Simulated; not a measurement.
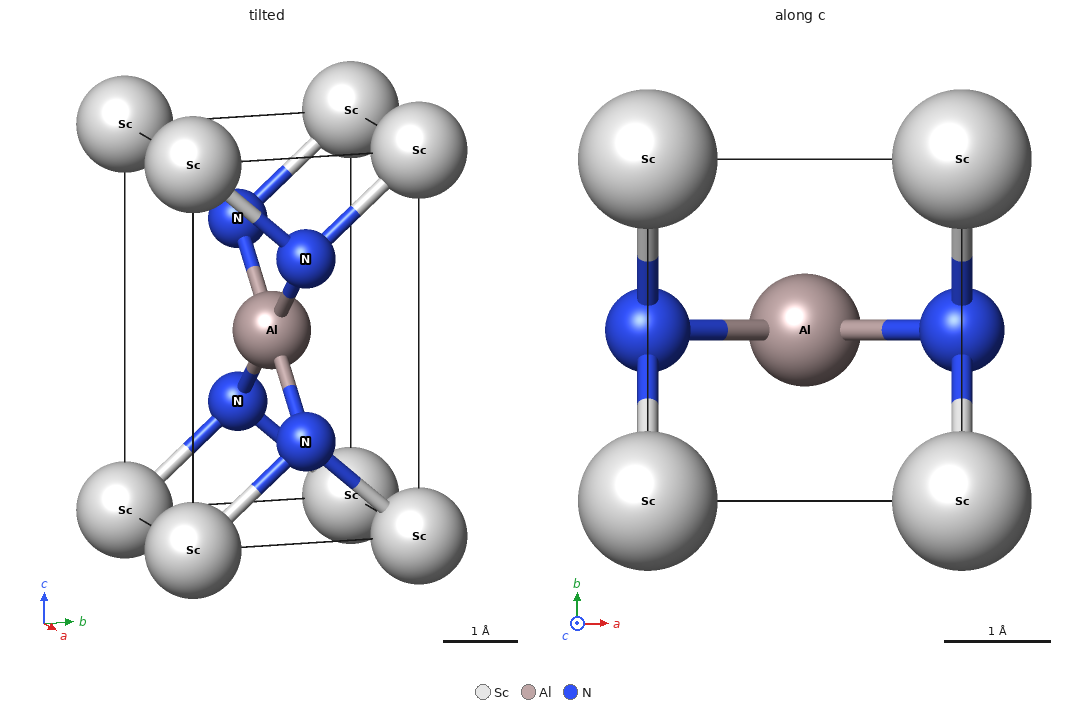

The figure gives a ball-and-stick picture of the atoms, viewed slightly off an axis and along the c axis. The lines enclose the conventional unit cell; boundary atoms appear with their images. Cell: a = 2.98 Å, b = 3.24 Å, c = 5.36 Å, α = 90.00°, β = 90.00°, γ = 90.00°.

The starting point was a structure type filled with these elements by a generator (whether the compound takes this form wasn't checked). Earlier steps of the study, as a rule a relaxation of our own, may have changed the cell and positions, so they can lie some per cent off the listed ones. An electronic-structure calculation with the program was run on it.

Question: In words:

Answer: The formula is ScAlN2. Its lattice is primitive orthorhombic, its space group Pmmm (No. 47). It has 4 atoms to the cell (1 Sc, 1 Al, 2 N). The Sc atoms are each bonded to four N in a distorted square planar arrangement at about 2.1 Å. Each Al atom is coordinated by four N in a distorted square planar arrangement at about 2.0 Å. N is linked to two Sc and two Al in a distorted tetrahedral arrangement (about 2.1 Å to Sc, 2.0 Å to Al). The bonds build a three-dimensional framework.

Run with DFT PBE, scalar-relativistic, plane waves, PAW and these settings: E_cut = 420 eV, a 16×14×10 grid in reciprocal space, Gaussian smearing of 0.1 eV, no spin polarisation.

Question: Is the electronic structure metallic or gapped?

Answer: No gap: in this calculation bands cross the Fermi level.

Question: How are the electrons shared out in a Bader analysis?

Answer: Sc +1.68 e; Al +2.31 e; N -2.00 e.

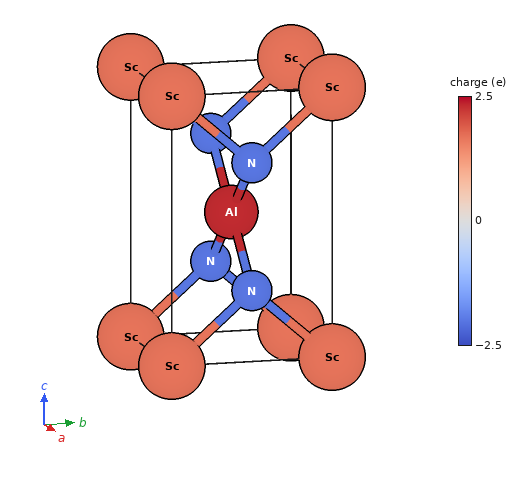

The atoms coloured by those charges. The run's cell of 4 atoms is drawn.

Question: Does the calculation find this structure at rest?

Answer: Yes. All forces vanish to within 0.01 eV/Å. The pressure is 0.0 GPa, close to zero.

Timing: the PBE single point behind this (4 atoms in its input) took 69 s of wall time on one thread of Arm Neoverse V2, with a peak memory of 0.75 GiB. The command was `dft run input.yaml --threads 1 --pin off --max-ram 2560MiB --backend cpu --events-out ev --progress --plain --runs-dir out`. The host was shared, so the time is rough. The program was a development build.
